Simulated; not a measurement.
**Si: band-structure calculation**

The run: band-structure calculation of Si (Cmmm, 8 atoms in the cell). Method and program: DFT PBE, scalar-relativistic, plane waves, PAW, no spin polarisation.

The structure was made by a generator, so it may or may not be a known phase.

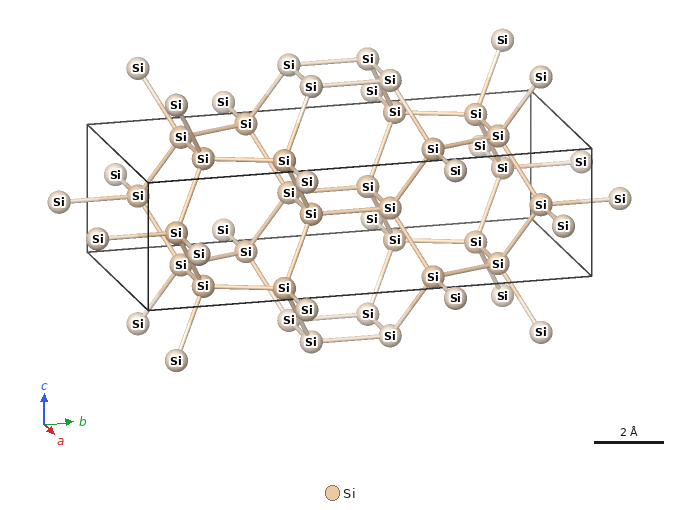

Fig. 1: The structure as given in the input (ball-and-stick view of the cell 2 times as large as that of the calculation, set on its symmetry axes, seen slightly off an axis; neighbours outside the cell are drawn fainter). Near neighbours in the crystal (not all of them lie inside the picture): Si has 4 Si at 2.36 to 2.39 Å.

## The input
```yaml
crystal:
  lattice:
    - [3.2405709123, -6.7053006754, 0.0]
    - [3.2405709123, 6.7053006754, 0.0]
    - [0.0, 0.0, 3.8593116521]
  atoms:
    - { symbol: Si, position: [0.1485739405, 0.4839235793, 0.0] }
    - { symbol: Si, position: [0.8514260595, 0.5160764207, 0.0] }
    - { symbol: Si, position: [0.5160764207, 0.8514260595, 0.0] }
    - { symbol: Si, position: [0.4839235793, 0.1485739405, 0.0] }
    - { symbol: Si, position: [0.9045053915, 0.7266935922, 0.5] }
    - { symbol: Si, position: [0.0954946085, 0.2733064078, 0.5] }
    - { symbol: Si, position: [0.2733064078, 0.0954946085, 0.5] }
    - { symbol: Si, position: [0.7266935922, 0.9045053915, 0.5] }
basis:
  ecutwfc: 420
kpoints:
  mp_grid: { grid: [6, 6, 10] }
  band_path:
    path:
      - [[0.0, 0.0, 0.0], [-0.5, 0.5, 0.0], [-0.30839109, 0.69160891, 0.0]]
      - [[0.30839109, 0.30839109, 0.0], [0.0, 0.0, 0.0], [0.0, 0.0, 0.5], [0.30839109, 0.30839109, 0.5]]
      - [[-0.30839109, 0.69160891, 0.5], [-0.5, 0.5, 0.5], [-0.5, 0.5, 0.0]]
      - [[0.0, 0.0, 0.0], [0.0, 0.5, 0.0], [0.0, 0.5, 0.5], [0.0, 0.0, 0.5], [-0.5, 0.5, 0.5]]
    npoints: 14
hamiltonian:
  xc: pbe
scf:
  occupations: { method: gaussian, width: 0.02 }
  n_extra_bands: 20
output:
  forces: true
  stress: true
  eigenvalues: true
  populations: true
  dos: { projected: true, de: 0.02, nscf_kmesh: { grid: [9, 9, 15] } }
  bader: true
  write_density: true
  write_potential: true
  elf: true
  volumetric_format: npy
```

Machine: 1 thread of Arm Neoverse V1, 24 GiB of memory available, shared host.

Launch command:
```bash
dft run input.yaml --threads 1 --pin off --max-ram 2560MiB --backend cpu --events-out ev --progress --plain --runs-dir out
```

## What the program printed
```
scf.n_extra_bands = 20 over 16 filled bands (N_el = 32.0): the run solves 36 bands
Engine: dft, aarch64-unknown-linux-gnu
Pseudopotentials: kind: paw
Pseudopotential: Si, paw, valence charge 4, recommended cutoff 420 eV (normal), Si.paw
Functional definition: PBE
  parameter kappa = 0.804
  parameter beta = 0.06672455060314922
  exchange = pbe_x(kappa = kappa, mu = beta*pi^2/3)
  correlation = pbe_c(beta = beta)
Crystal: 8 atoms, lattice volume = 167.718 Å³
Basis set: ecut = 420 eV, 3273 PW (Γ), exchange–correlation on 100×100×54 points (8 copies of the dense FFT grid, shifted against one another)
Bands: 36, of which v1, the nominal top of the filled ones, is band 16 counted from 1 (15 counted from 0)
Symmetry: 8 space group operations
Space group: Cmmm (ITA 65), of the structure as read, at distance tolerance 5.5e-5 Å
k-points: 78 of 360
Non-local potential: Si, projectors of the file, l = 0: 2, l = 1: 2, l = 2: 2
PAW form: soft (Blöchl's): semilocal exchange-correlation on the pseudo side does not see the compensation charge
PAW one-centre angular grid: Si, 110 points (default); XC on 64 Gauss nodes
Initial density: superposition of atomic densities (neutral atoms: chi_scale 0, normalization atom), corrected by the library's trained network
Initial wavefunctions: pseudopotential atomic-orbital guess
Functional: x = pbe(κ = 0.804, μ = 0.2195149727645171), c = pbe(β = 0.06672455060314922)
SCF iter   1: F=—  HF=-5085.995687 eV  |F-HF|=—  |Δ(HF+E_count)|=         —  Δρ=1.29e-3  dr2=3.10e-3  ethr=1.77e-3  ⟨swp⟩=6.2  Hψ=14923  notcnv=0  defer=353
preconditioner: auto → Resta (q_TF=auto, 2.070 Å⁻¹)  ε∞=3.6  [insulator: Δε(μ)=0.529 eV  Ē_g=10.053 eV  σ=0.020 eV  W_gap=1.00  n_scr=28 (ndim 8)  ℏωp=16.2 eV  f_vac=0.000  D(μ)=0.00/eV (n_scr^D=0)  ε∞_Penn≈3.6]
SCF iter   2: F=—  HF=-5085.997134 eV  |F-HF|=—  |Δ(HF+E_count)|=   1.45e-3  Δρ=7.31e-4  dr2=1.00e-3  ethr=9.67e-6  ⟨swp⟩=2.1  Hψ=4870  notcnv=0  defer=876
SCF iter   3: F=—  HF=-5085.997532 eV  |F-HF|=—  |Δ(HF+E_count)|=   3.98e-4  Δρ=1.38e-4  dr2=4.84e-5  ethr=3.13e-6  ⟨swp⟩=2.0  Hψ=3184  notcnv=0  defer=876
SCF iter   4: F=—  HF=-5085.997534 eV  |F-HF|=—  |Δ(HF+E_count)|=   1.56e-6  Δρ=5.82e-5  dr2=6.46e-6  ethr=1.51e-7  ⟨swp⟩=2.5  Hψ=2901  notcnv=0  defer=876
SCF iter   5: F=—  HF=-5085.997542 eV  |F-HF|=—  |Δ(HF+E_count)|=   8.77e-6  Δρ=1.39e-5  dr2=1.25e-6  ethr=2.02e-8  ⟨swp⟩=2.0  Hψ=2996  notcnv=0  defer=876
SCF iter   6: F=-5085.997543 eV  HF=-5085.997543 eV  |F-HF|=2.63e-9  |Δ(HF+E_count)|=   1.47e-7  Δρ=6.07e-6  dr2=9.12e-8  ethr=3.13e-10  ⟨swp⟩=15.1  Hψ=22217  notcnv=0
SCF 1 converged in 6 iterations: F = -5085.997543 eV  dr2 = 9.12e-8
  greatest PAW one-centre occupation: 0.636 electrons in one spin orbital (limit 2), on the Si atom at site 7 (counted from 0), in its partial waves of l = 0
```

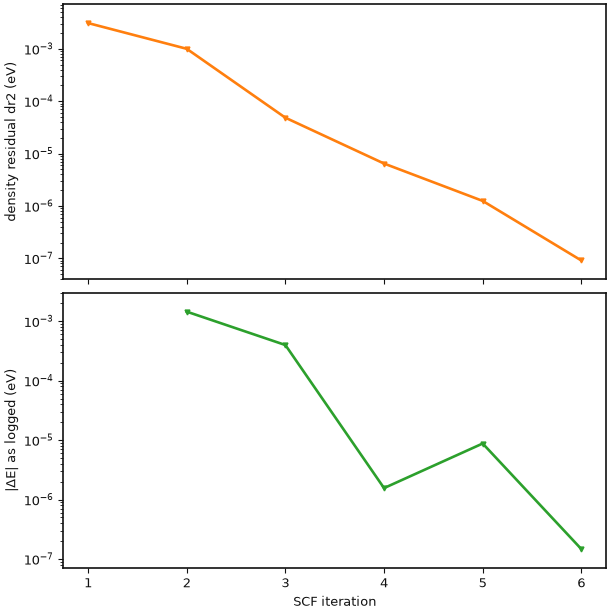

Fig. 2: Convergence of the self-consistent field: density residual dr2 and size of the energy change against the SCF iteration. The residual falls at every step.

```
NSCF: frozen V_eff on 158 k-points
NSCF: frozen V_eff on 200 k-points
SCF converged after 6 iterations
Free energy (F): -5085.997543 eV
Harris-Foulkes:  -5085.997543 eV  (|F-HF|=2.63e-9)
Internal energy: -5085.997543 eV  (E = F + TS)
E sigma→0 (E₀):  -5085.997543 eV
Fermi energy:    6.186020 eV
--- Per-component energies (eV) ---
  E_band       = 24.849903
  E_kinetic    = 320.251709
  E_local      = -254.331091  (includes V_loc(G=0)·N_el)
  E_nonlocal   = 206.965659
  E_hartree    = 71.896176
  E_xc         = -440.243068
  E_vxc        = -372.251041  (∫ρ·V_xc dr)
  E_paw        = -4101.992198  (= ΣΔE_a)
  E_vpaw       = -19.574918  (= ΣTr[D̂ρ^β])
  E_aug_tail   = 0.000051  (compensation charges beyond the density's cutoff)
  E_ewald      = -888.544779
  E_smearing   = -0.000000  (= −TS)
  E_closure    = 0.000000  (closes the sum)
  Σ components = -5085.997543   (vs F -5085.997543, Δ=0.00e0)
--- Forces (eV/Å), atoms counted from 1 ---
  atom   1  Si    -0.00155489    -0.00207871     0.00000000
  atom   2  Si     0.00155489     0.00207871    -0.00000000
  atom   3  Si     0.00155489    -0.00207871    -0.00000000
  atom   4  Si    -0.00155489     0.00207871     0.00000000
  atom   5  Si    -0.00175418    -0.00204842     0.00000000
  atom   6  Si     0.00175418     0.00204842    -0.00000000
  atom   7  Si     0.00175418    -0.00204842    -0.00000000
  atom   8  Si    -0.00175418     0.00204842     0.00000000
  max |Σ_I F_I| component: 3.47e-18 eV/Å
--- Stress (GPa, compression-positive) ---
        0.014003       0.000000       0.000000
        0.000000       0.012197       0.000000
        0.000000       0.000000      -0.002211
  P = ⅓ Tr σ = 0.0080 GPa (0.080 kbar)
--- Band table (eV; the first three rows and the last of 78) ---
  k-point 0: bands = ["-6.0382", "-3.8903", "-3.2518", "-2.9642", "-2.7180", "-0.5856", "1.0074", "2.8234", "2.9163", "3.0163", "3.8087", "4.4832", "4.8121", "4.9807", "5.1752", "5.2432", "6.4527", "7.1769", "7.7362", "8.1148", "8.1305", "8.7305", "8.9640", "9.5929", "9.7653", "10.0625", "10.1187", "11.4862", "11.6034", "12.0025", "12.3849", "12.4376", "12.7605", "13.1652", "13.8487", "13.8713"]
  k-point 1: bands = ["-5.9539", "-3.8017", "-3.1658", "-2.8775", "-2.7221", "-0.5535", "1.0843", "2.4134", "2.6937", "2.8154", "3.7550", "3.7583", "4.6131", "4.7678", "4.8179", "5.1526", "7.1807", "7.5288", "7.6112", "8.2170", "8.4680", "9.1882", "9.4256", "9.6775", "10.1694", "10.2399", "10.3103", "10.8730", "11.2465", "11.3307", "12.0943", "12.1871", "13.6326", "13.6984", "13.7494", "14.0737"]
  k-point 2: bands = ["-5.7040", "-3.5380", "-2.9117", "-2.7793", "-2.6206", "-0.5027", "1.2928", "1.5053", "2.1370", "2.3314", "2.6849", "3.3871", "4.2466", "4.3046", "4.5013", "4.8606", "7.3870", "7.9143", "8.4625", "8.4670", "8.8356", "9.9892", "10.1041", "10.1329", "10.3102", "10.3450", "10.4549", "11.0232", "11.1454", "11.2593", "11.9176", "11.9759", "13.0014", "13.0355", "13.6953", "14.2804"]
  k-point 77: bands = ["-4.0404", "-3.9284", "-2.3000", "-2.2806", "-1.8464", "-1.6033", "0.5851", "0.6365", "1.2436", "1.6214", "2.9988", "3.0853", "3.2380", "3.3531", "3.3687", "3.4491", "6.5119", "6.6565", "7.5115", "7.6748", "10.0264", "10.1839", "10.4274", "11.3022", "11.3231", "11.5407", "11.5955", "11.8521", "11.8960", "11.9183", "11.9921", "12.2230", "14.3471", "15.3692", "15.7722", "15.9501"]
--- Löwdin populations: 8 sites ---
  site symbol       q [e]
     0     Si      3.9591
     1     Si      3.9591
     2     Si      3.9591
     3     Si      3.9591
     4     Si      3.9624
     5     Si      3.9624
     6     Si      3.9624
     7     Si      3.9624
  spilling = 0.009804 (of n_electrons = 32.000000)
--- Bader charges: 8 sites ---
  site symbol  charge [e]  shift [e]
     0     Si      0.0120     0.0012
     1     Si      0.0120     0.0012
     2     Si      0.0120     0.0012
     3     Si      0.0120     0.0012
     4     Si     -0.0120     0.0012
     5     Si     -0.0120     0.0012
     6     Si     -0.0120     0.0012
     7     Si     -0.0120     0.0012
  estimated error of the sums over rays = 1.3e-4 e
```

## File bader_charges.tsv
```
# site	symbol	x_ang	y_ang	z_ang	partial_charge_e	electrons	volume_ang3	relative_density_drop	shared_charge_e	partial_wave_shift_e
# quadrature_error_electrons = 1.3e-4
0	Si	2.0497	2.2486	0.0000	0.01199	13.98801	20.76	-	0.01199	0.00117
1	Si	4.4315	-2.2486	0.0000	0.01200	13.98800	20.76	-	0.01200	0.00117
2	Si	4.4315	2.2486	0.0000	0.01200	13.98800	20.76	-	0.01200	0.00117
3	Si	2.0497	-2.2486	0.0000	0.01199	13.98801	20.76	-	0.01199	0.00117
4	Si	5.2860	-1.1923	1.9297	-0.01200	14.01200	21.17	-	-0.01200	0.00117
5	Si	1.1951	1.1923	1.9297	-0.01199	14.01199	21.17	-	-0.01199	0.00117
6	Si	1.1951	-1.1923	1.9297	-0.01199	14.01199	21.17	-	-0.01199	0.00117
7	Si	5.2860	1.1923	1.9297	-0.01200	14.01200	21.17	-	-0.01200	0.00117
```

## File populations.tsv
```
# site	symbol	l	j	q
# orbitals = lowdin
# n_electrons = 32.000000
# spilling = 0.009804
0	Si	0_3S	-	1.195591
0	Si	1_3P	-	2.763534
1	Si	0_3S	-	1.195591
1	Si	1_3P	-	2.763534
2	Si	0_3S	-	1.195591
2	Si	1_3P	-	2.763534
3	Si	0_3S	-	1.195591
3	Si	1_3P	-	2.763534
4	Si	0_3S	-	1.208559
4	Si	1_3P	-	2.753886
5	Si	0_3S	-	1.208559
5	Si	1_3P	-	2.753886
6	Si	0_3S	-	1.208559
6	Si	1_3P	-	2.753886
7	Si	0_3S	-	1.208559
7	Si	1_3P	-	2.753886
```

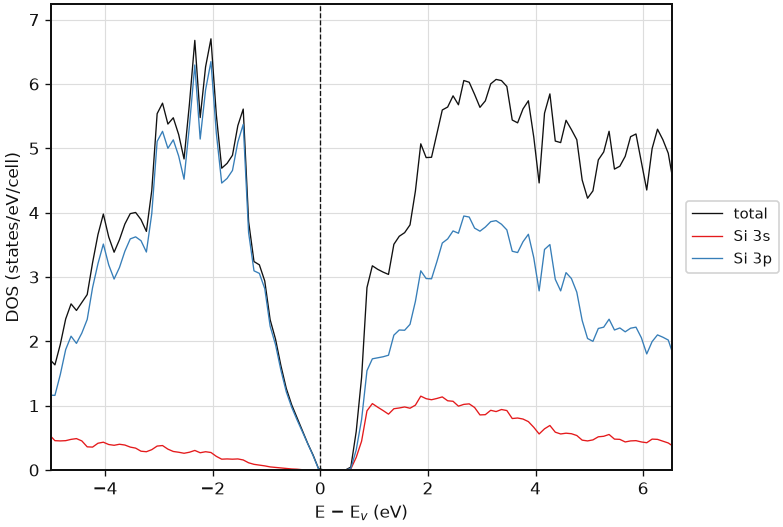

Fig. 3: Density of states (projected on Löwdin-orthogonalised atomic shells), with energies from the valence-band top. There is a gap of 0.53 eV on the k-point mesh.

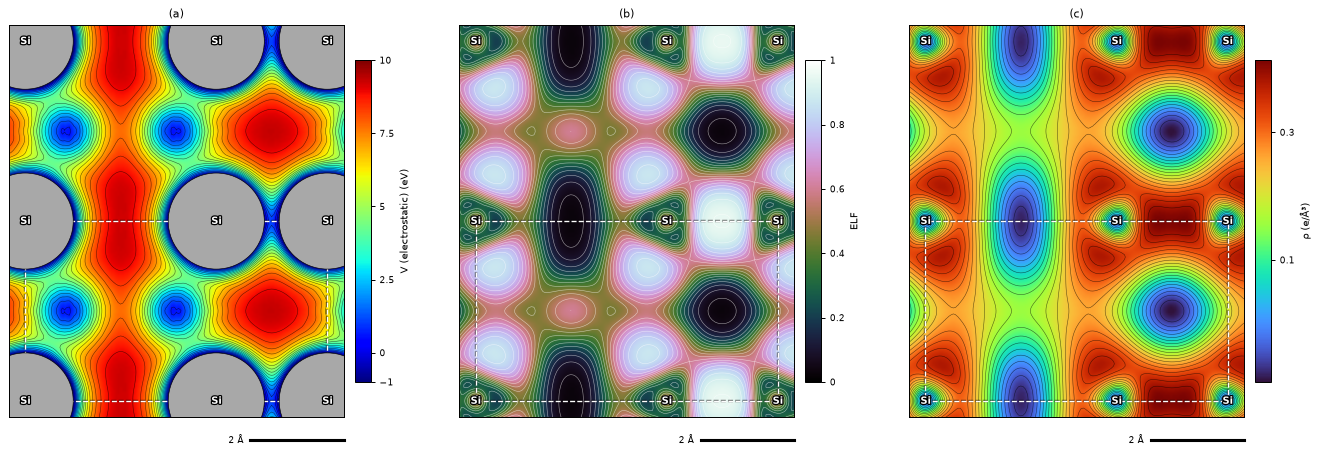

Fig. 4: (a) electrostatic potential energy of an electron; (b) electron localisation function; (c) valence electron density on the (010) plane of the conventional cell. Grey discs, where drawn, cover atomic cores. Atoms in the plane: Si. Away from the nuclei the density in this plane falls to 0.03 e/Å³ at its lowest. Outside the cores the potential energy rises away from the atoms and is highest about 2.3 Å from the nearest atoms; outside the discs it spans about 10 eV, and its zero is arbitrary. The plotted fields are those of the smooth pseudo-waves, so they aren't physical inside the PAW spheres.

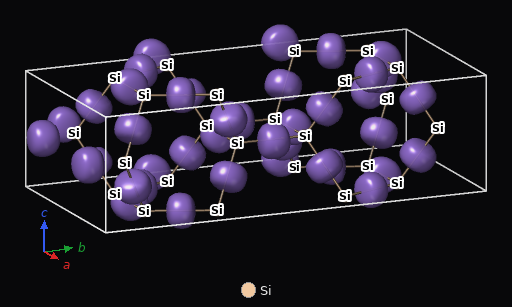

Fig. 5: Isosurface of the ELF at 0.85 (purple), seen slightly off an axis. Only the valence region is drawn (cores and ρ < 0.01 e/Å³ removed). Sticks mark near contacts. The outline is the cell set on symmetry axes. The ELF exceeds this value in 32 regions between bonded Si–Si atoms (shared pairs), counted in one cell of 16 atoms. 

## Key numbers

```csv
quantity,value
outcome,converged
space group (tolerance 0.01 Å),Cmmm (65)
electrons treated,32
free energy,−5085.9975 eV
Fermi energy,6.186 eV
gap on the k-point mesh,0.53 eV
gap on the band path,0.53 eV
pressure,0.01 GPa
largest force (length of the vector),0.003 eV/Å
wall time,3.2 min
peak memory,0.87 GiB
```
